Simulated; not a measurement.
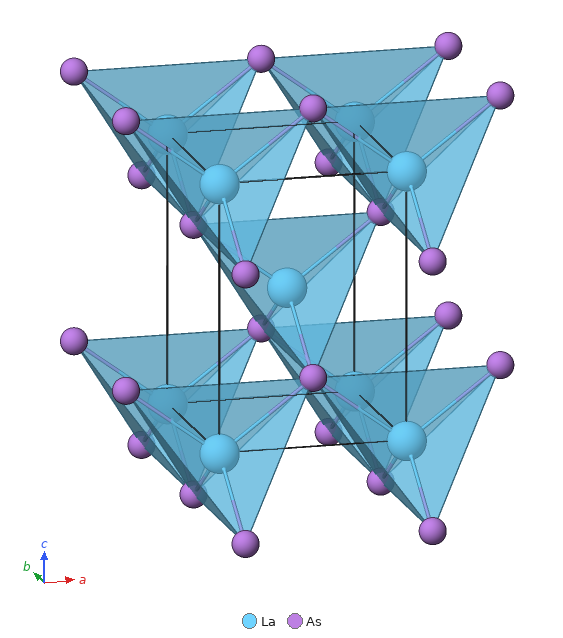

We look at a polyhedral model of the crystal slightly off an axis. Lines trace the edges of the conventional unit cell. Some neighbours outside the box are added.

LaAs, space group Imm2 (No. 44), a = 4.725 Å, b = 4.892 Å, c = 6.800 Å, α = 90.00°, β = 90.00°, γ = 90.00°. Its origin is a structure type filled with these elements by a generator (whether the compound takes this form wasn't checked). The cell was then strained or its atoms displaced on purpose. It was run through an electronic-structure code as a DFT input.

This one geometry was computed with an electronic-structure code (DFT, plane waves, PAW) at three levels of theory: HSE06, r2SCAN and PBE. It was relaxed with r2SCAN and then strained.

How does the band gap change with the level of theory?

Answer. PBE: a gap of 1.43 eV, indirect; r2SCAN: a gap of 1.66 eV, indirect; HSE06: a gap of 1.98 eV, indirect.

Collect the results in a table.

Answer.
| level | cutoff (eV) | k-mesh of the run's cell | gap (eV) | pressure (GPa) |
| --- | --- | --- | --- | --- |
| HSE06 | 420 | 4×4×4 | 1.98 | -0.1 |
| r2SCAN | 500 | 6×6×6 | 1.66 | 0.0 |
| PBE | 420 | 6×6×6 | 1.43 | 0.1 |

Gaps are taken on the k-mesh, the band path or extra points of each run.

Wall time of the runs with 2 atoms in the input: PBE single point, 2.6 s; r2SCAN single point, 5.2 s; HSE06 single point, 39 s. They ran on 4 threads (processor not recorded). The times give a sense of scale, and aren't a controlled comparison. The program was a development build.
